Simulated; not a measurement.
## Geometry relaxation, with input and output: CaH₁₂Cl₂O₆ (part 1 of 3)

CaH₁₂Cl₂O₆ (P321, 21 atoms in the cell), computed with DFT, PBE, plane-wave PAW, default files, scalar-relativistic, no spin polarisation.

Its volume is 1.04 times that of the source entry. It belongs to a series of runs on one base structure; here: volume scaled by 1.04, ions relaxed.

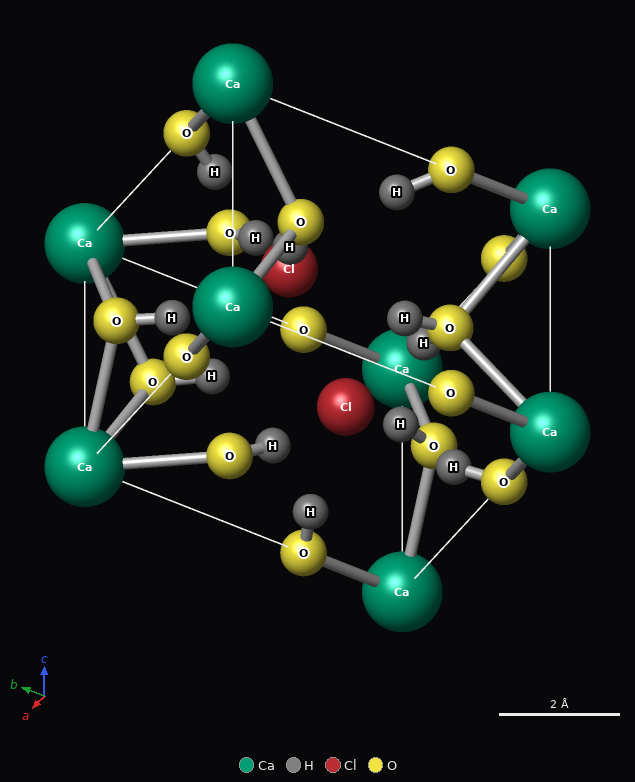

Fig. 1: The structure as given in the input (ball-and-stick view of the cell of the calculation, seen at an oblique angle).

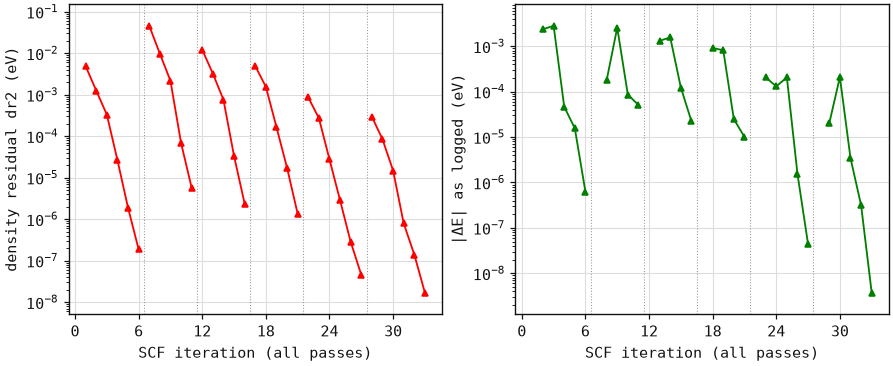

Fig. 2: Convergence of the self-consistent field: density residual dr2 and size of the energy change against the SCF iteration. The dotted lines part the SCF passes of the relaxation: geometry steps, rejected trials and re-solves on a re-selected basis. The 6 passes take 5 to 6 iterations each, 33 in all.

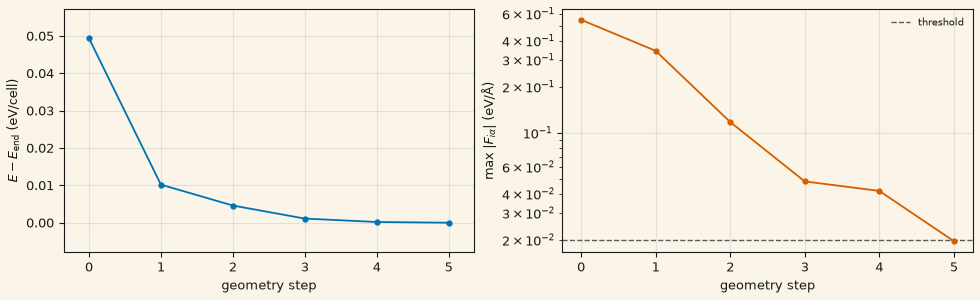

Fig. 3: Progress of the relaxation, step by step (the first geometry is step 0 here and step 1 in the log).

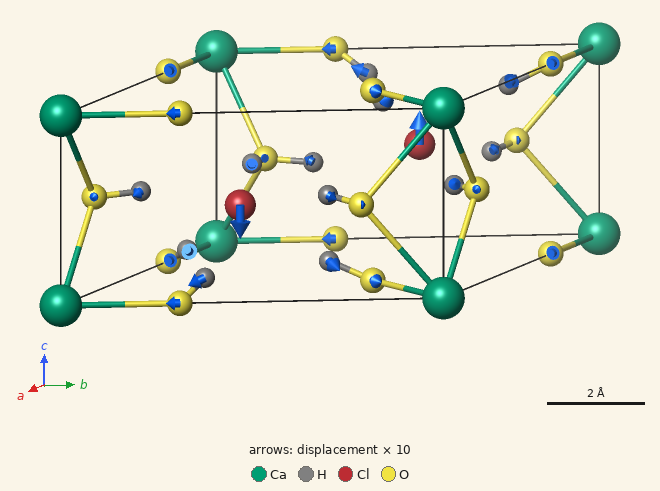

Fig. 4: The starting structure with the displacements as blue arrows, magnified 10 times (ball-and-stick view of the cell of the calculation, seen slightly off an axis). The largest moves, 0.072 Å, are those of Cl14 and Cl15. By element the largest moves are Cl 0.072 Å, H 0.039 Å, O 0.029 Å. Ca stays in place. The cell stays as it was. Among the contacts that change: Ca1–O19 2.482 → 2.453 Å, H2–O16 0.998 → 0.985 Å, H10–O21 0.997 → 0.985 Å, Ca1–O16 2.636 → 2.630 Å. The space group stays P321 (No. 150). The energy falls by 49.4 meV per cell of the calculation in 5 geometry steps. Largest force component: 0.55 eV/Å at the start, 0.02 eV/Å at the end. (Atoms are counted from 1 in the order of the input.)

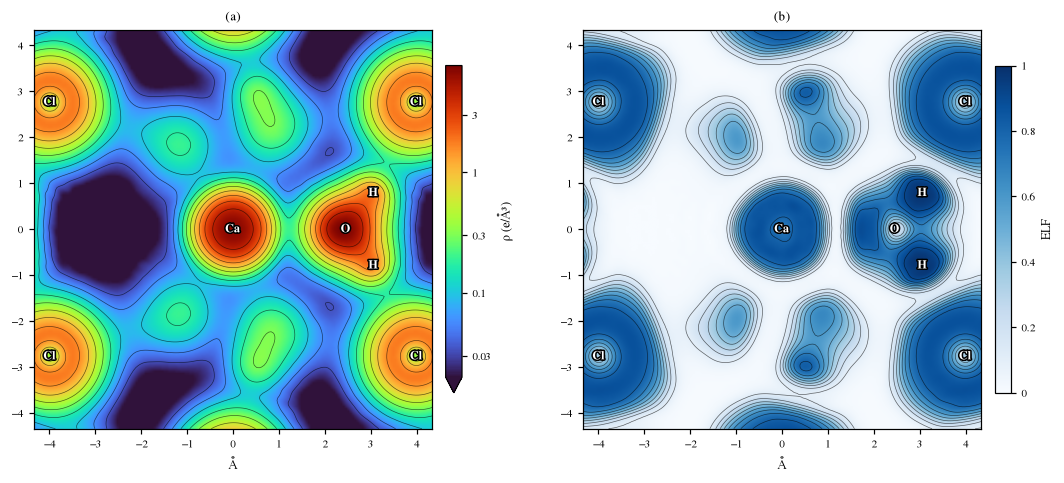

Fig. 5: (a) valence charge density (pseudo); (b) electron localisation function on the (101) plane of the conventional cell. The section cuts through Ca, H, Cl and O sites. O–H (0.99 Å): the density is about 3.7 e/Å³ at the midpoint; the ELF climbs to about 1 towards the hydrogen, as it does in any bond to H (a covalent bond by its length). Ca–O (2.45 Å): the density is about 0.2 e/Å³ at the midpoint; the ELF peaks at about 0.90 in the valence shell of O, 0.7 Å from its nucleus, and drops to about 0 between the two atoms, which marks a largely ionic contact. Away from the nuclei the density in this plane falls to 0.003 e/Å³ at its lowest. The strong features right at Ca lie inside the PAW spheres (semicore, d or f shells) and say nothing about bonding. In a PAW calculation such maps are meaningful between the atoms, not at the nuclei.

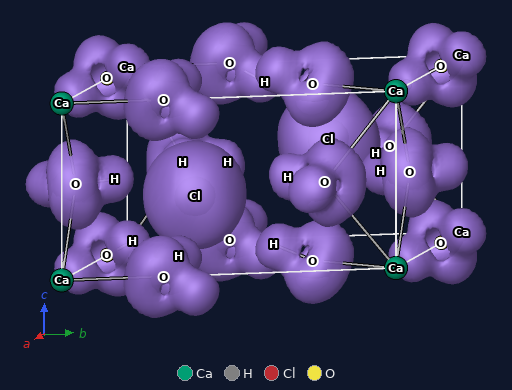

Fig. 6: Isosurface of the ELF at 0.75 (purple), seen slightly off an axis. Core shells and regions of very low density are left out. Sticks mark near contacts. The outline is the cell set on symmetry axes. Profiles from the grid: O–H (0.98 Å): the ELF climbs to about 1 towards the hydrogen; a covalent bond by its length.

The input and output of the run follow.

Input file
```yaml
crystal:
  lattice:
    - [7.9796434645, 0.0, 0.0]
    - [-3.9898217322, 6.9105739534, 0.0]
    - [0.0, 0.0, 4.0060322827]
  atoms:
    - { symbol: Ca, position: [0.0, 0.0, 0.0] }
    - { symbol: H, position: [0.7654298836, 0.1137086675, 0.5182199816] }
    - { symbol: H, position: [0.8862913325, 0.6517212161, 0.5182199816] }
    - { symbol: H, position: [0.3482787839, 0.2345701164, 0.5182199816] }
    - { symbol: H, position: [0.1137086675, 0.7654298836, 0.4817800184] }
    - { symbol: H, position: [0.6517212161, 0.8862913325, 0.4817800184] }
    - { symbol: H, position: [0.2345701164, 0.3482787839, 0.4817800184] }
    - { symbol: H, position: [0.4359200138, 0.1003462216, 0.0991638502] }
    - { symbol: H, position: [0.8996537784, 0.3355737922, 0.0991638502] }
    - { symbol: H, position: [0.6644262078, 0.5640799862, 0.0991638502] }
    - { symbol: H, position: [0.1003462216, 0.4359200138, 0.9008361498] }
    - { symbol: H, position: [0.3355737922, 0.8996537784, 0.9008361498] }
    - { symbol: H, position: [0.5640799862, 0.6644262078, 0.9008361498] }
    - { symbol: Cl, position: [0.6666666667, 0.3333333333, 0.4029826767] }
    - { symbol: Cl, position: [0.3333333333, 0.6666666667, 0.5970173233] }
    - { symbol: O, position: [0.7851820573, 0.0, 0.5] }
    - { symbol: O, position: [0.0, 0.7851820573, 0.5] }
    - { symbol: O, position: [0.2148179427, 0.2148179427, 0.5] }
    - { symbol: O, position: [0.3110347044, 0.0, 0.0] }
    - { symbol: O, position: [0.0, 0.3110347044, 0.0] }
    - { symbol: O, position: [0.6889652956, 0.6889652956, 0.0] }
kpoints:
  mp_grid: { grid: [3, 3, 5] }
scf:
  occupations: { method: fermi_dirac, width: 0.02 }
hamiltonian:
  xc: pbe
  pseudopotentials: { kind: paw }
output:
  forces: true
  stress: true
  populations: true
  efg:
    quadrupole_moments_barn: { Ca: -0.0408, H: 0.00285783, Cl: -0.08112, O: -0.02558 }
    contact_densities: true
  write_density: true
  write_potential: true
  elf: true
  volumetric_format: npy
relax:
  f_tol: 0.02
  max_steps: 60
```

Launch command:
```bash
dft run input.yaml --threads 1 --pin off --max-ram 3072MiB --backend cpu --events-out ev --progress --plain --runs-dir out
```

What the program printed
```
Warning: output.stress: scf.convergence.dr2_threshold = 1e-7 eV (the SCF's general default) is looser than the 2.1e-9 eV advised for a printed stress (1e-10 eV for each atom of the cell: 21). What an SCF threshold leaves in a stress goes as its square root, and in the free energy as the threshold itself, and one threshold admits the most on a small cell: of the crystals measured, under no hybrid functional and no lock of the moments, on runs that ended without the residual-converged pass, on stresses that held no estimate of that error, the worst erred by over 100 MPa in a component at 1e-7 eV an atom and by under 5 at 1e-10. Every solve of this run answers to scf.convergence.dr2_threshold, and the tensor of one is reported: a single SCF on the reported geometry and on this run's grids (its basis.xc_grid and basis.ecutrho_ratio typed), with scf.convergence.dr2_threshold at 2.1e-9 eV or tighter, prints it and tightens no other solve. Else set scf.convergence.dr2_threshold to 2.1e-9 eV or tighter. The threshold is an SCF's pass mark: one that does not reach it within its budget of iterations ends unconverged, or closes short of it on a stop that the run arms, and scf.convergence.dr2_threshold's page says what that costs each kind of run
Engine: dft, x86_64-unknown-linux-gnu
Pseudopotentials: kind: paw
Pseudopotential: Ca, paw, valence charge 10, recommended cutoff 420 eV (normal), Ca.paw
Pseudopotential: H, paw, valence charge 1, recommended cutoff 420 eV (normal), H.paw
Pseudopotential: Cl, paw, valence charge 7, recommended cutoff 420 eV (normal), Cl.paw
Pseudopotential: O, paw, valence charge 6, recommended cutoff 420 eV (normal), O.paw
Functional definition: PBE
  parameter kappa = 0.804
  parameter beta = 0.06672455060314922
  exchange = pbe_x(kappa = kappa, mu = beta*pi^2/3)
  correlation = pbe_c(beta = beta)
Crystal: 21 atoms, lattice volume = 220.908 Å³
Basis set: ecut = 420 eV, 4315 PW (Γ), exchange–correlation on 108×108×54 points (8 copies of the dense FFT grid, shifted against one another)
Bands: 57, of which v1, the nominal top of the filled ones, is band 36 counted from 1 (35 counted from 0)
Symmetry: 6 space group operations
Space group: P321 (ITA 150), of the structure as read, at distance tolerance 6.0e-5 Å
k-points: 11 of 45 (time reversal used)
Non-local potential: Ca, projectors of the file, l = 0: 3, l = 1: 2, l = 2: 2
Non-local potential: H, projectors of the file, l = 0: 2, l = 1: 1
Non-local potential: Cl, projectors of the file, l = 0: 2, l = 1: 2, l = 2: 2
Non-local potential: O, projectors of the file, l = 0: 2, l = 1: 2, l = 2: 1
PAW form: soft (Blöchl's): semilocal exchange-correlation on the pseudo side does not see the compensation charge
PAW one-centre angular grid: Ca, 110 points (default); XC on 64 Gauss nodes
PAW one-centre angular grid: H, 110 points (default); XC on 64 Gauss nodes
PAW one-centre angular grid: Cl, 110 points (default); XC on 64 Gauss nodes
PAW one-centre angular grid: O, 110 points (default); XC on 64 Gauss nodes
Initial density: superposition of atomic densities (neutral atoms: chi_scale 0, normalization atom), corrected by the library's trained network
Initial wavefunctions: pseudopotential atomic-orbital guess
Functional: x = pbe(κ = 0.804, μ = 0.2195149727645171), c = pbe(β = 0.06672455060314922)
SCF iter   1: F=—  HF=-7581.833720 eV  |F-HF|=—  |Δ(HF+E_count)|=         —  Δρ=1.80e-3  dr2=4.88e-3  ethr=1.77e-3  ⟨swp⟩=7.5  Hψ=3317  notcnv=0  defer=22
preconditioner: auto → Resta (q_TF=auto, 2.263 Å⁻¹)  ε∞=2.6  [insulator: Δε(μ)=4.778 eV  Ē_g=16.725 eV  σ=0.020 eV  W_gap=1.00  n_scr=44 (ndim 8)  ℏωp=20.9 eV  f_vac=0.110  D(μ)=0.00/eV (n_scr^D=0)  ε∞_Penn≈2.6]
SCF iter   2: F=—  HF=-7581.831348 eV  |F-HF|=—  |Δ(HF+E_count)|=   2.37e-3  Δρ=7.90e-4  dr2=1.26e-3  ethr=6.78e-6  ⟨swp⟩=2.2  Hψ=1193  notcnv=0  defer=151
SCF iter   3: F=—  HF=-7581.828527 eV  |F-HF|=—  |Δ(HF+E_count)|=   2.82e-3  Δρ=4.65e-4  dr2=3.31e-4  ethr=1.75e-6  ⟨swp⟩=2.0  Hψ=872  notcnv=0  defer=151
SCF iter   4: F=—  HF=-7581.828480 eV  |F-HF|=—  |Δ(HF+E_count)|=   4.66e-5  Δρ=1.18e-4  dr2=2.66e-5  ethr=4.60e-7  ⟨swp⟩=2.0  Hψ=734  notcnv=0  defer=151
iter 5 did not close the SCF: its close was put off for the readings that it lacked (scf_convergence_deferred on its scf_iter line)
SCF iter   5: F=-7581.828496 eV  HF=-7581.828496 eV  |F-HF|=9.49e-8  |Δ(HF+E_count)|=   1.55e-5  Δρ=2.78e-5  dr2=1.88e-6  ethr=3.69e-8  ⟨swp⟩=2.0  Hψ=762  notcnv=0  defer=151
SCF iter   6: F=-7581.828496 eV  HF=-7581.828496 eV  |F-HF|=2.08e-7  |Δ(HF+E_count)|=   6.26e-7  Δρ=1.03e-5  dr2=1.88e-7  ethr=2.61e-9  ⟨swp⟩=8.0  Hψ=3867  notcnv=0
SCF 1 converged in 6 iterations: F = -7581.828496 eV  dr2 = 1.88e-7
  greatest PAW one-centre occupation: 0.995 electrons in one spin orbital (limit 2), on the Ca atom at site 0 (counted from 0), in its partial waves of l = 0
relax step   1: F+E_penalty+E_count = -7581.82849646 eV  Δ(F+E_penalty+E_count) = +0.000e0 eV  max|allowed force component| = 5.479e-1 eV/Å  Δτ_max = 0.0000 Å  (6 SCF iters, dr2 threshold 1.00e-5 eV, accepted)
Initial density: handed on by an earlier stage of this run
Initial wavefunctions: those handed on with the density
iter 1 solved again at ethr=5.66e-5 eV; its pass at ethr=3.10e-3 eV (dr2=4.07e-2 eV) is discarded
SCF iter   1: F=—  HF=-7581.864973 eV  |F-HF|=—  |Δ(HF+E_count)|=         —  Δρ=7.85e-3  dr2=4.60e-2  ethr=5.66e-5  ⟨swp⟩=2.0  Hψ=2359  notcnv=0  defer=154
preconditioner: auto → Resta (q_TF=auto, 2.263 Å⁻¹)  ε∞=2.5  [insulator: Δε(μ)=4.879 eV  Ē_g=16.862 eV  σ=0.020 eV  W_gap=1.00  n_scr=44 (ndim 8)  ℏωp=20.9 eV  f_vac=0.119  D(μ)=0.00/eV (n_scr^D=0)  ε∞_Penn≈2.5]
SCF iter   2: F=—  HF=-7581.865151 eV  |F-HF|=—  |Δ(HF+E_count)|=   1.77e-4  Δρ=3.94e-3  dr2=9.81e-3  ethr=5.66e-5  ⟨swp⟩=2.5  Hψ=824  notcnv=0  defer=154
SCF iter   3: F=—  HF=-7581.867723 eV  |F-HF|=—  |Δ(HF+E_count)|=   2.57e-3  Δρ=1.31e-3  dr2=2.17e-3  ethr=1.36e-5  ⟨swp⟩=2.2  Hψ=817  notcnv=0  defer=154
SCF iter   4: F=—  HF=-7581.867637 eV  |F-HF|=—  |Δ(HF+E_count)|=   8.63e-5  Δρ=1.77e-4  dr2=6.90e-5  ethr=3.01e-6  ⟨swp⟩=2.0  Hψ=844  notcnv=0  defer=154
SCF iter   5: F=-7581.867690 eV  HF=-7581.867688 eV  |F-HF|=2.56e-6  |Δ(HF+E_count)|=   5.08e-5  Δρ=5.61e-5  dr2=5.72e-6  ethr=2.61e-8  ⟨swp⟩=11.8  Hψ=4849  notcnv=0
SCF 2 converged in 5 iterations: F = -7581.867690 eV  dr2 = 5.72e-6
relax step   2: F+E_penalty+E_count = -7581.86769009 eV  Δ(F+E_penalty+E_count) = -3.919e-2 eV  max|allowed force component| = 3.437e-1 eV/Å  Δτ_max = 0.0900 Å  (5 SCF iters, dr2 threshold 1.88e-5 eV, accepted)
SCF iter   1: F=—  HF=-7581.870500 eV  |F-HF|=—  |Δ(HF+E_count)|=         —  Δρ=4.39e-3  dr2=1.21e-2  ethr=1.91e-4  ⟨swp⟩=3.7  Hψ=1506  notcnv=0  defer=154
preconditioner: auto → Resta (q_TF=auto, 2.263 Å⁻¹)  ε∞=2.5  [insulator: Δε(μ)=4.841 eV  Ē_g=16.893 eV  σ=0.020 eV  W_gap=1.00  n_scr=44 (ndim 8)  ℏωp=20.9 eV  f_vac=0.115  D(μ)=0.00/eV (n_scr^D=0)  ε∞_Penn≈2.5]
SCF iter   2: F=—  HF=-7581.871820 eV  |F-HF|=—  |Δ(HF+E_count)|=   1.32e-3  Δρ=2.26e-3  dr2=3.25e-3  ethr=1.68e-5  ⟨swp⟩=2.2  Hψ=842  notcnv=0  defer=154
SCF iter   3: F=—  HF=-7581.873384 eV  |F-HF|=—  |Δ(HF+E_count)|=   1.56e-3  Δρ=6.96e-4  dr2=7.56e-4  ethr=4.51e-6  ⟨swp⟩=2.0  Hψ=755  notcnv=0  defer=154
SCF iter   4: F=—  HF=-7581.873261 eV  |F-HF|=—  |Δ(HF+E_count)|=   1.23e-4  Δρ=1.29e-4  dr2=3.31e-5  ethr=1.05e-6  ⟨swp⟩=2.0  Hψ=800  notcnv=0  defer=154
SCF iter   5: F=-7581.873284 eV  HF=-7581.873283 eV  |F-HF|=1.09e-6  |Δ(HF+E_count)|=   2.23e-5  Δρ=3.56e-5  dr2=2.36e-6  ethr=1.03e-8  ⟨swp⟩=11.7  Hψ=4375  notcnv=0
SCF 3 converged in 5 iterations: F = -7581.873284 eV  dr2 = 2.36e-6
  Residual-converged pass: ⟨swp⟩=1.0  Hψ=671  notcnv=0  max |occ|·‖R‖ = 6.9e-9 eV (tolerance 1.0e-8 eV)  dr2=2.36e-6  dr2_onsite=7.44e-8  max |Δocc| = 0.0e0
relax step   3: F+E_penalty+E_count = -7581.87328417 eV  Δ(F+E_penalty+E_count) = -5.594e-3 eV  max|allowed force component| = 1.178e-1 eV/Å  Δτ_max = 0.0446 Å  (5 SCF iters, dr2 threshold 7.38e-6 eV, accepted)
```

Run time: the run behind this (21 atoms in its input) took 27 s (wall time) on one thread of AMD EPYC 9R45 (Zen 5). The host was shared with other jobs. The program was a development build.
